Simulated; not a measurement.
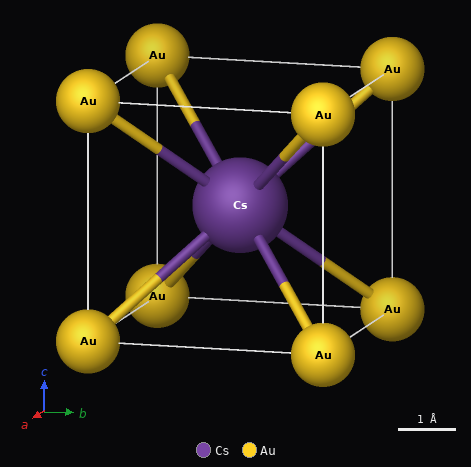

Figure: ball-and-stick view slightly off an axis. Lines trace the edges of the conventional unit cell. Cell: a = 4.37 Å, b = 4.37 Å, c = 4.37 Å, α = 90.00°, β = 90.00°, γ = 90.00°.

The cell started as a structure based on an entry of the Crystallography Open Database. Earlier steps of the study may have refined or changed the cell and positions. A calculation with the program used it as input.

Q: Notes on the structure:

A: The formula is CsAu. Space group: Pm-3m (No. 221). Lattice: primitive cubic. In terms of structure types, this is caesium chloride (CsCl, B2) type. Content of the cell: 1 Cs, 1 Au (Z = 1). Each Cs has eight Au in a cubic arrangement at about 3.8 Å. Au sits among eight Cs in a cubic arrangement at about 3.8 Å. The bonds build a three-dimensional framework.

Method used: DFT PBE, scalar-relativistic, plane waves, PAW. It ran with wavefunction cutoff 420 eV, a 6×6×6 k-point grid, Gaussian smearing of 0.02 eV, no spin polarisation.

Q: Classify it as metallic or gapped, with the value.

A: A semiconductor at this level, with a gap of 1.08 eV, indirect.

Q: Predict the Bader charges.

A: Cs +0.76 e; Au -0.76 e.

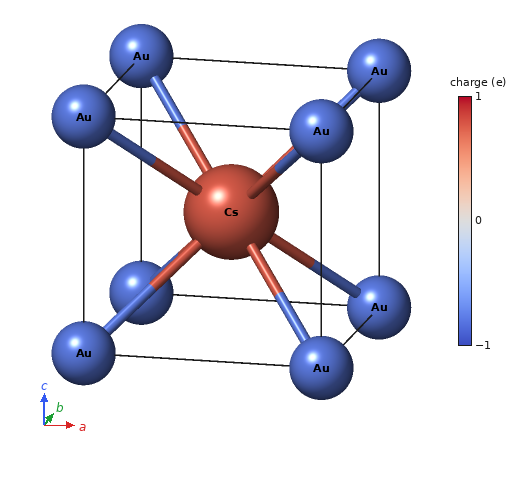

The atoms coloured by those charges. The run's cell of 2 atoms is drawn.

Q: Is this the optimised geometry for these settings?

A: Yes. All forces vanish to within 0.01 eV/Å. The pressure is 0.0 GPa, close to zero.

Timing: the PBE single point behind this (2 atoms in its input) took 7.8 s (wall time) on one thread of AMD EPYC 9R45 (Zen 5), with a peak memory of 0.39 GiB. Launch command: `dft run input.yaml --threads 1 --pin off --max-ram 2048MiB --backend cpu --events-out ev --progress --plain --runs-dir out`. The host was shared, so the time is rough. The program was a development build.
